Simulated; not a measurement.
# Run report: Si, geometry relaxation

System: Si (5 atoms in the cell).
Method: DFT PBE, scalar-relativistic, plane waves, PAW, no spin polarisation.

The structure was made by a generator, so it may or may not be a known phase.

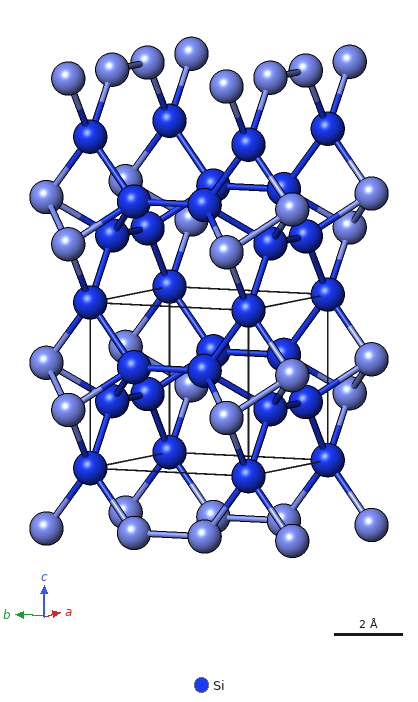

Figure 1. The input geometry (ball-and-stick view of the cell of the calculation, repeated 1 × 1 × 2, seen at an oblique angle; neighbours outside the cell are drawn fainter). Near neighbours in the crystal (not all of them lie inside the picture): Si has 4 Si at 2.34 to 2.39 Å.

**Input**
```yaml
crystal:
  lattice:
    - [5.2486297609, 0.0, 0.0]
    - [0.0, 5.2486297609, 0.0]
    - [0.0, 0.0, 4.9399911141]
  atoms:
    - { symbol: Si, position: [0.0, 0.27701681, 0.6223533651] }
    - { symbol: Si, position: [0.27701681, 0.0, 0.3776466349] }
    - { symbol: Si, position: [0.72298319, 0.0, 0.3776466349] }
    - { symbol: Si, position: [0.0, 0.72298319, 0.6223533651] }
    - { symbol: Si, position: [0.0, 0.0, 0.0] }
basis:
  ecutwfc: 420
kpoints:
  mp_grid: { grid: [6, 6, 6] }
hamiltonian:
  xc: pbe
scf:
  occupations: { method: gaussian, width: 0.02 }
output:
  forces: true
  stress: true
  eigenvalues: true
relax:
  adjacent_minimum: "off"
  f_tol: 0.01
  max_steps: 80
  cell: { stress_tol: 0.05 }
```

Run as:
```bash
dft run input.yaml --threads 1 --pin off --max-ram 2560MiB --backend cpu --events-out ev --progress --plain --runs-dir out
```

**What the program printed**
```
Engine: dft, aarch64-unknown-linux-gnu
Pseudopotentials: kind: paw
Pseudopotential: Si, paw, valence charge 4, recommended cutoff 420 eV (normal), Si.paw
Functional definition: PBE
  parameter kappa = 0.804
  parameter beta = 0.06672455060314922
  exchange = pbe_x(kappa = kappa, mu = beta*pi^2/3)
  correlation = pbe_c(beta = beta)
Crystal: 5 atoms, lattice volume = 136.087 Å³
Basis set: ecut = 420 eV, 2649 PW (Γ), exchange–correlation on 72×72×72 points (8 copies of the dense FFT grid, shifted against one another)
Bands: 15, of which v1, the nominal top of the filled ones, is band 10 counted from 1 (9 counted from 0)
Symmetry: 8 space group operations
Space group: P-4m2 (ITA 115), of the structure as read, at distance tolerance 5.1e-5 Å
k-points: 40 of 216 (time reversal used)
Non-local potential: Si, projectors of the file, l = 0: 2, l = 1: 2, l = 2: 2
PAW form: soft (Blöchl's): semilocal exchange-correlation on the pseudo side does not see the compensation charge
PAW one-centre angular grid: Si, 110 points (default); XC on 64 Gauss nodes
Initial density: superposition of atomic densities (neutral atoms: chi_scale 0, normalization atom), corrected by the library's trained network
Initial wavefunctions: pseudopotential atomic-orbital guess
Functional: x = pbe(κ = 0.804, μ = 0.2195149727645171), c = pbe(β = 0.06672455060314922)
SCF iter   1: F=—  HF=-3177.501724 eV  |F-HF|=—  |Δ(HF+E_count)|=         —  Δρ=2.66e-3  dr2=2.01e-2  ethr=1.77e-3  ⟨swp⟩=7.9  Hψ=4404  notcnv=0
preconditioner: auto → Resta (q_TF=auto, 1.982 Å⁻¹)  ε∞=4.6  [insulator: Δε(μ)=0.993 eV  Ē_g=7.539 eV  σ=0.020 eV  W_gap=1.00  n_scr=18 (ndim 8)  ℏωp=14.2 eV  f_vac=0.074  D(μ)=0.00/eV (n_scr^D=0)  ε∞_Penn≈4.6]
SCF iter   2: F=—  HF=-3177.498774 eV  |F-HF|=—  |Δ(HF+E_count)|=   2.95e-3  Δρ=1.50e-3  dr2=6.87e-3  ethr=1.00e-4  ⟨swp⟩=2.3  Hψ=1148  notcnv=0  defer=30
SCF iter   3: F=—  HF=-3177.498538 eV  |F-HF|=—  |Δ(HF+E_count)|=   2.36e-4  Δρ=4.30e-4  dr2=5.53e-4  ethr=3.44e-5  ⟨swp⟩=2.2  Hψ=1061  notcnv=0  defer=40
SCF iter   4: F=—  HF=-3177.498746 eV  |F-HF|=—  |Δ(HF+E_count)|=   2.08e-4  Δρ=1.90e-4  dr2=2.05e-4  ethr=2.77e-6  ⟨swp⟩=2.0  Hψ=955  notcnv=0  defer=40
SCF iter   5: F=—  HF=-3177.498777 eV  |F-HF|=—  |Δ(HF+E_count)|=   3.10e-5  Δρ=7.69e-5  dr2=2.89e-5  ethr=1.02e-6  ⟨swp⟩=2.8  Hψ=975  notcnv=0  defer=40
SCF iter   6: F=—  HF=-3177.498888 eV  |F-HF|=—  |Δ(HF+E_count)|=   1.11e-4  Δρ=1.40e-5  dr2=6.27e-7  ethr=1.45e-7  ⟨swp⟩=2.1  Hψ=901  notcnv=0  defer=40
SCF iter   7: F=-3177.498890 eV  HF=-3177.498890 eV  |F-HF|=1.40e-7  |Δ(HF+E_count)|=   1.49e-6  Δρ=4.66e-6  dr2=6.30e-8  ethr=5.00e-10  ⟨swp⟩=10.8  Hψ=3456  notcnv=0
SCF 1 converged in 7 iterations: F = -3177.498890 eV  dr2 = 6.30e-8
  greatest PAW one-centre occupation: 0.642 electrons in one spin orbital (limit 2), on the Si atom at site 4 (counted from 0), in its partial waves of l = 0
relax step   1: F+E_penalty+E_count = -3177.49889000 eV  Δ(F+E_penalty+E_count) = +0.000e0 eV  max|allowed force component| = 6.968e-2 eV/Å  Δτ_max = 0.0000 Å  P = +0.152 GPa  Ω = 136.087 Å³  (7 SCF iters, dr2 threshold 1.00e-7 eV, accepted)
Crystal: 5 atoms, lattice volume = 136.413 Å³
Initial density: handed on by an earlier stage of this run
Initial wavefunctions: those handed on with the density
iter 1 solved again at ethr=2.63e-7 eV; its pass at ethr=3.10e-3 eV (dr2=5.25e-5 eV) is discarded
SCF iter   1: F=—  HF=-3177.499340 eV  |F-HF|=—  |Δ(HF+E_count)|=         —  Δρ=1.82e-4  dr2=5.85e-5  ethr=2.63e-7  ⟨swp⟩=2.8  Hψ=4441  notcnv=0
preconditioner: auto → Resta (q_TF=auto, 1.981 Å⁻¹)  ε∞=4.6  [insulator: Δε(μ)=0.980 eV  Ē_g=7.515 eV  σ=0.020 eV  W_gap=1.00  n_scr=18 (ndim 8)  ℏωp=14.2 eV  f_vac=0.091  D(μ)=0.00/eV (n_scr^D=0)  ε∞_Penn≈4.6]
SCF iter   2: F=—  HF=-3177.499434 eV  |F-HF|=—  |Δ(HF+E_count)|=   9.42e-5  Δρ=9.69e-5  dr2=1.82e-5  ethr=2.63e-7  ⟨swp⟩=1.1  Hψ=614  notcnv=0
SCF iter   3: F=—  HF=-3177.499430 eV  |F-HF|=—  |Δ(HF+E_count)|=   4.29e-6  Δρ=1.38e-5  dr2=8.90e-7  ethr=9.09e-8  ⟨swp⟩=2.8  Hψ=1042  notcnv=0
SCF iter   4: F=-3177.499430 eV  HF=-3177.499430 eV  |F-HF|=8.18e-8  |Δ(HF+E_count)|=   2.99e-7  Δρ=4.21e-6  dr2=6.61e-8  ethr=1.52e-9  ⟨swp⟩=6.4  Hψ=3030  notcnv=0
SCF 2 converged in 4 iterations: F = -3177.499430 eV  dr2 = 6.61e-8
relax step   2: F+E_penalty+E_count = -3177.49943044 eV  Δ(F+E_penalty+E_count) = -5.404e-4 eV  max|allowed force component| = 1.960e-2 eV/Å  Δτ_max = 0.0020 Å  P = +0.047 GPa  Ω = 136.413 Å³  energy of the carried Pulay correction = -3.119e-5 eV  (4 SCF iters, dr2 threshold 3.03e-7 eV, accepted)
Crystal: 5 atoms, lattice volume = 136.562 Å³
iter 1 solved again at ethr=7.17e-8 eV; its pass at ethr=3.10e-3 eV (dr2=1.43e-5 eV) is discarded
SCF iter   1: F=—  HF=-3177.499373 eV  |F-HF|=—  |Δ(HF+E_count)|=         —  Δρ=9.60e-5  dr2=1.64e-5  ethr=7.17e-8  ⟨swp⟩=2.1  Hψ=4252  notcnv=0
preconditioner: auto → Resta (q_TF=auto, 1.981 Å⁻¹)  ε∞=4.6  [insulator: Δε(μ)=0.989 eV  Ē_g=7.512 eV  σ=0.020 eV  W_gap=1.00  n_scr=18 (ndim 8)  ℏωp=14.2 eV  f_vac=0.092  D(μ)=0.00/eV (n_scr^D=0)  ε∞_Penn≈4.6]
SCF iter   2: F=—  HF=-3177.499481 eV  |F-HF|=—  |Δ(HF+E_count)|=   1.08e-4  Δρ=4.95e-5  dr2=4.77e-6  ethr=7.17e-8  ⟨swp⟩=2.0  Hψ=882  notcnv=0
SCF iter   3: F=—  HF=-3177.499480 eV  |F-HF|=—  |Δ(HF+E_count)|=   9.29e-7  Δρ=7.77e-6  dr2=2.72e-7  ethr=2.39e-8  ⟨swp⟩=2.6  Hψ=1012  notcnv=0
SCF iter   4: F=—  HF=-3177.499480 eV  |F-HF|=—  |Δ(HF+E_count)|=   1.24e-7  Δρ=2.61e-6  dr2=2.46e-8  ethr=1.36e-9  ⟨swp⟩=2.8  Hψ=1015  notcnv=0
SCF iter   5: F=-3177.499480 eV  HF=-3177.499480 eV  |F-HF|=1.57e-9  |Δ(HF+E_count)|=   3.37e-8  Δρ=5.37e-7  dr2=8.04e-10  ethr=1.20e-10  ⟨swp⟩=5.4  Hψ=2419  notcnv=0
SCF 3 converged in 5 iterations: F = -3177.499480 eV  dr2 = 8.04e-10
relax step   3: F+E_penalty+E_count = -3177.49948027 eV  Δ(F+E_penalty+E_count) = -4.983e-5 eV  max|allowed force component| = 8.899e-4 eV/Å  Δτ_max = 0.0010 Å  P = -0.000 GPa  Ω = 136.562 Å³  energy of the carried Pulay correction = -4.541e-5 eV  (5 SCF iters, dr2 threshold 2.40e-8 eV, accepted)
Initial wavefunctions: pseudopotential atomic-orbital guess (no wavefunctions were taken with the density)
iter 1 solved again at ethr=1.23e-6 eV; its pass at ethr=3.10e-3 eV (dr2=2.46e-4 eV) is discarded
SCF iter   1: F=—  HF=-3177.499419 eV  |F-HF|=—  |Δ(HF+E_count)|=         —  Δρ=3.26e-6  dr2=6.74e-9  ethr=1.23e-6  ⟨swp⟩=3.0  Hψ=6046  notcnv=0
eigensolver tolerance schedule: the retry pair's looser diagonalisation over-reported the residual by 36510.36 of it (diagonalisation noise at an unbounded share of the residual, at the tolerance the schedule requests for it); recorded, not acted on — ethr = c·dr2/N_el stays at c = 1.0e-1
preconditioner: auto → Resta (q_TF=auto, 1.981 Å⁻¹)  ε∞=4.6  [insulator: Δε(μ)=0.989 eV  Ē_g=7.513 eV  σ=0.020 eV  W_gap=1.00  n_scr=18 (ndim 8)  ℏωp=14.2 eV  f_vac=0.091  D(μ)=0.00/eV (n_scr^D=0)  ε∞_Penn≈4.6]
SCF iter   2: F=—  HF=-3177.499526 eV  |F-HF|=—  |Δ(HF+E_count)|=   1.07e-4  Δρ=1.65e-6  dr2=1.84e-9  ethr=3.37e-11  ⟨swp⟩=4.3  Hψ=1680  notcnv=0
SCF iter   3: F=—  HF=-3177.499526 eV  |F-HF|=—  |Δ(HF+E_count)|=   1.90e-8  Δρ=1.17e-6  dr2=9.28e-10  ethr=9.21e-12  ⟨swp⟩=1.1  Hψ=602  notcnv=0
SCF iter   4: F=—  HF=-3177.499526 eV  |F-HF|=—  |Δ(HF+E_count)|=   2.16e-8  Δρ=5.02e-7  dr2=2.21e-10  ethr=4.64e-12  ⟨swp⟩=2.1  Hψ=996  notcnv=0
SCF iter   5: F=—  HF=-3177.499526 eV  |F-HF|=—  |Δ(HF+E_count)|=  6.50e-10  Δρ=3.05e-7  dr2=8.43e-11  ethr=1.11e-12  ⟨swp⟩=1.1  Hψ=625  notcnv=0
SCF iter   6: F=-3177.499526 eV  HF=-3177.499526 eV  |F-HF|=2.73e-12  |Δ(HF+E_count)|=  4.18e-11  Δρ=1.39e-7  dr2=1.63e-11  ethr=1.00e-12  ⟨swp⟩=4.5  Hψ=2032  notcnv=0
SCF 4 converged in 6 iterations: F = -3177.499526 eV  dr2 = 1.63e-11
relax step   4: F+E_penalty+E_count = -3177.49952592 eV  Δ(F+E_penalty+E_count) = -4.565e-5 eV  max|allowed force component| = 8.810e-4 eV/Å  Δτ_max = 0.0000 Å  P = +0.000 GPa  Ω = 136.562 Å³  stress off target by 1.72e-2 GPa  SCF on the basis re-selected at this cell (its energy is not comparable with the rows above)  (6 SCF iters)
```

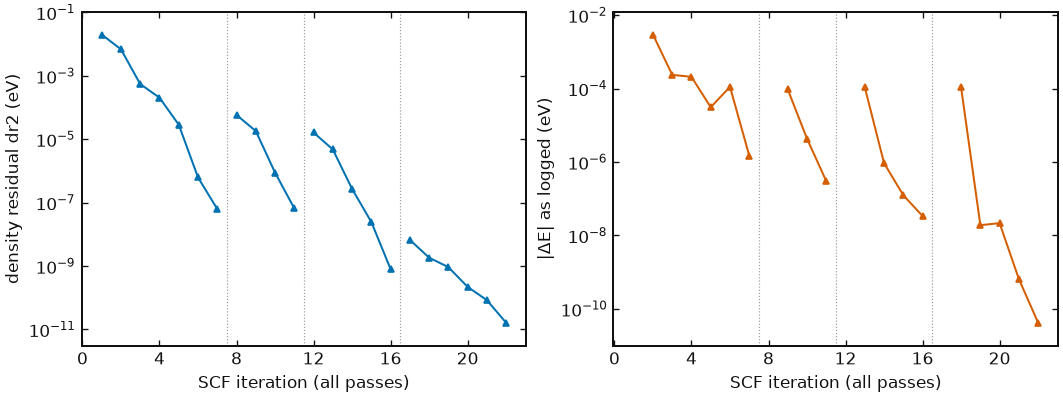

Figure 2. Convergence of the self-consistent field: density residual dr2 and size of the energy change against the SCF iteration. The dotted lines part the SCF passes of the relaxation: geometry steps, rejected trials and re-solves on a re-selected basis. The passes take 7, 4, 5 and 6 iterations.

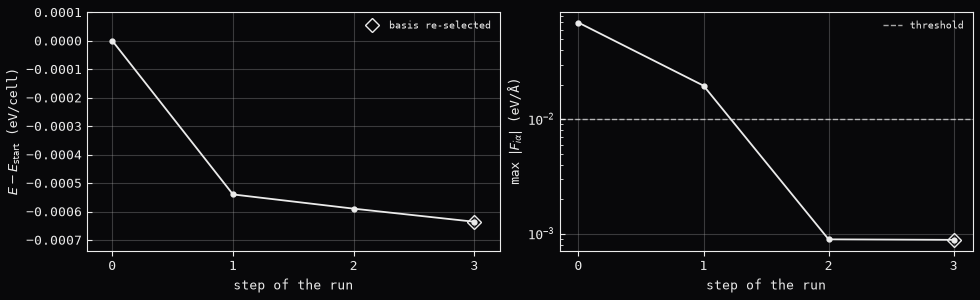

Figure 3. Progress of the relaxation, step by step (the first geometry is step 0 here and step 1 in the log). Over 2 geometry steps the energy falls by 0.6 meV per cell of the calculation. The largest force component goes from 0.07 to 0.00088 eV/Å. The pressure goes from 0.15 to 0.00 GPa. No atom moves by more than 0.005 Å relative to the cell. A last SCF at the same geometry on a re-selected plane-wave basis shifts the energy by next to nothing (0.0 meV per cell of the calculation).

```
basis re-selected at this cell: Δ(F+E_penalty+E_count) = -4.565e-5 eV, ΔP = +0.001 GPa vs the last step (what re-selecting the basis moved, of the pressure what is left beyond the Pulay correction that the steps carried, after the strain that the cell walked since its last selection, with what the two solves' SCF thresholds leave and, on support functions, any second-order correction that the steps lacked; it is no measure of the basis error at this ecutwfc). This SCF's stress stands 1.72e-2 GPa from its target on what of the cell is left free (relax.cell.stress_tol is 5.00e-2 GPa) and its largest allowed force component is 8.81e-4 eV/Å (relax.f_tol is 1.00e-2 eV/Å): within both
SCF converged after 6 iterations
Free energy (F): -3177.499526 eV
Harris-Foulkes:  -3177.499526 eV  (|F-HF|=2.73e-12)
Internal energy: -3177.499526 eV  (E = F + TS)
E sigma→0 (E₀):  -3177.499526 eV
Fermi energy:    3.697172 eV
--- Per-component energies (eV) ---
  E_band       = -30.852332
  E_kinetic    = 199.718207
  E_local      = -378.055608  (includes V_loc(G=0)·N_el)
  E_nonlocal   = 129.195390
  E_hartree    = 130.976515
  E_xc         = -274.589587
  E_vxc        = -231.742386  (∫ρ·V_xc dr)
  E_paw        = -2563.407614  (= ΣΔE_a)
  E_vpaw       = -11.921035  (= ΣTr[D̂ρ^β])
  E_aug_tail   = 0.000031  (compensation charges beyond the density's cutoff)
  E_ewald      = -421.336860
  E_smearing   = -0.000000  (= −TS)
  E_closure    = 0.000000  (closes the sum)
  Σ components = -3177.499526   (vs F -3177.499526, Δ=0.00e0)
--- Forces (eV/Å), atoms counted from 1 ---
  atom   1  Si     0.00000000    -0.00060100     0.00088099
  atom   2  Si    -0.00060100     0.00000000    -0.00088099
  atom   3  Si     0.00060100    -0.00000000    -0.00088099
  atom   4  Si     0.00000000     0.00060100     0.00088099
  atom   5  Si     0.00000000     0.00000000     0.00000000
  max |Σ_I F_I| component: 1.53e-16 eV/Å
--- Stress (GPa, compression-positive) ---
       -0.007938      -0.000000      -0.000000
       -0.000000      -0.007938       0.000000
       -0.000000       0.000000       0.017179
  P = ⅓ Tr σ = 0.0004 GPa (0.004 kbar)
--- Band table (eV; the first three rows and the last of 40) ---
  k-point 0: bands = ["-8.6058", "-3.8847", "-2.7706", "-2.5945", "-2.5945", "-1.2819", "-1.1304", "2.5671", "2.5671", "2.9766", "4.9315", "4.9315", "5.7410", "5.8876", "6.6652"]
  k-point 1: bands = ["-8.4852", "-4.5834", "-2.5882", "-2.5060", "-2.5060", "-1.5416", "-0.0896", "1.9345", "1.9345", "3.0286", "5.2145", "5.4158", "5.5435", "5.5435", "7.0224"]
  k-point 2: bands = ["-8.1741", "-5.5805", "-2.4464", "-2.2971", "-2.2971", "-1.5524", "1.0606", "1.0606", "1.3530", "3.1413", "4.4890", "5.1865", "6.0713", "6.0713", "8.1007"]
  k-point 39: bands = ["-7.1123", "-5.5751", "-4.9134", "-4.9134", "-0.1734", "-0.1734", "0.7420", "2.8156", "2.8156", "3.0936", "4.4981", "5.2465", "5.5208", "6.6406", "7.6250"]
--- Relaxed structure (3 steps of the walk, 3 accepted, 1 SCFs on fresh bases) ---
  F+E_penalty+E_count = -3177.49952592 eV   max|allowed force component| = 8.810e-4 eV/Å   (the final SCF, on the basis selected at the relaxed cell)
  cell:  # Å, volume = 136.5622 Å³
    - [5.2557825840892045, 0.0, -1.1791389704226682e-33]
    - [0.0, 5.2557825840892045, 0.0]
    - [-1.1098012817688597e-33, 0.0, 4.9437419111535394]
  atoms:
    - { symbol: Si, position: [4.1313722700059476e-21, 0.2765516332641059, 0.6220551925644455] }
    - { symbol: Si, position: [0.2765516332641059, 0.0, 0.3779448074355546] }
    - { symbol: Si, position: [0.7234483667358941, 8.026803080552335e-36, 0.3779448074355546] }
    - { symbol: Si, position: [4.1313722700059476e-21, 0.7234483667358941, 0.6220551925644455] }
    - { symbol: Si, position: [4.131372270005782e-21, 0.0, -1.448908652612274e-70] }
```

**Trajectory as extended XYZ (Å, eV, eV/Å), 4 frames, from step=1 to step=4**
```
5
Lattice="5.2486 0.0000 0.0000 0.0000 5.2486 0.0000 0.0000 0.0000 4.9400" Properties=species:S:1:pos:R:3:forces:R:3 step=1 energy=-3177.49889 pressure_GPa=0.15
Si    0.0000    1.4540    3.0744    0.0000  -0.0697  -0.0226
Si    1.4540    0.0000    1.8656   -0.0697   0.0000   0.0226
Si    3.7947    0.0000    1.8656    0.0697   0.0000   0.0226
Si    0.0000    3.7947    3.0744    0.0000   0.0697  -0.0226
Si    0.0000    0.0000    0.0000    0.0000   0.0000   0.0000
5
Lattice="5.2526 0.0000 0.0000 0.0000 5.2526 0.0000 0.0000 0.0000 4.9444" Properties=species:S:1:pos:R:3:forces:R:3 step=2 energy=-3177.49943 pressure_GPa=0.05
Si    0.0000    1.4532    3.0765    0.0000  -0.0196  -0.0088
Si    1.4532    0.0000    1.8679   -0.0196   0.0000   0.0088
Si    3.7994    0.0000    1.8679    0.0196   0.0000   0.0088
Si    0.0000    3.7994    3.0765    0.0000   0.0196  -0.0088
Si    0.0000    0.0000    0.0000    0.0000   0.0000   0.0000
5
Lattice="5.2558 0.0000 0.0000 0.0000 5.2558 0.0000 0.0000 0.0000 4.9437" Properties=species:S:1:pos:R:3:forces:R:3 step=3 energy=-3177.49948 pressure_GPa=-0.00
Si    0.0000    1.4535    3.0753    0.0000  -0.0006   0.0009
Si    1.4535    0.0000    1.8685   -0.0006   0.0000  -0.0009
Si    3.8023    0.0000    1.8685    0.0006   0.0000  -0.0009
Si    0.0000    3.8023    3.0753    0.0000   0.0006   0.0009
Si    0.0000    0.0000    0.0000    0.0000   0.0000   0.0000
5
Lattice="5.2558 0.0000 0.0000 0.0000 5.2558 0.0000 0.0000 0.0000 4.9437" Properties=species:S:1:pos:R:3:forces:R:3 step=4 energy=-3177.49953 pressure_GPa=0.00
Si    0.0000    1.4535    3.0753    0.0000  -0.0006   0.0009
Si    1.4535    0.0000    1.8685   -0.0006   0.0000  -0.0009
Si    3.8023    0.0000    1.8685    0.0006   0.0000  -0.0009
Si    0.0000    3.8023    3.0753    0.0000   0.0006   0.0009
Si    0.0000    0.0000    0.0000    0.0000   0.0000   0.0000
```

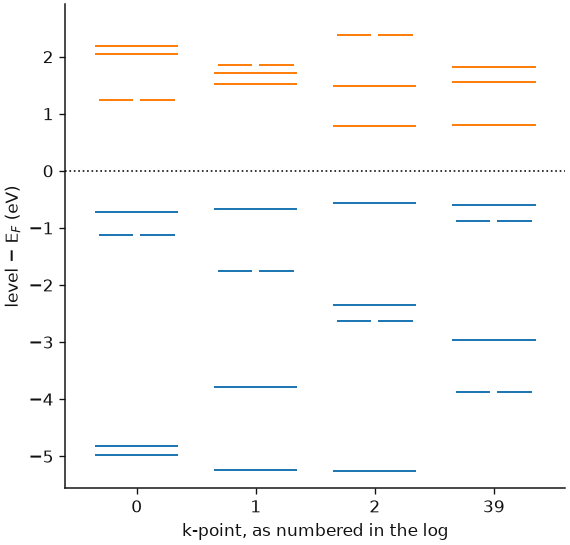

Figure 4. Kohn–Sham levels near the Fermi level (dotted) at the few k-points that the log prints; levels within 0.02 eV of each other stand side by side. Among these points the highest filled and lowest empty levels are 1.35 eV apart; the gap on the full mesh, 0.99 eV, has an edge at a point that isn't printed.

**Results in brief**

```tsv
quantity	value
outcome	converged
space group (tolerance 0.01 Å)	P-4m2 (115)
electrons treated	20
free energy	−3177.4995 eV
Fermi energy	3.697 eV
gap on the k-point mesh	0.99 eV
pressure	0.00 GPa
final volume	136.56 Å³
largest force (length of the vector) at the end	0.001 eV/Å
final cell	a = 5.256 Å, b = 5.256 Å, c = 4.944 Å, α = 90.00°, β = 90.00°, γ = 90.00°
hardware	1 thread of Arm Neoverse V1, 24 GiB of memory available, shared host
wall time	36 s
peak memory	0.36 GiB
```
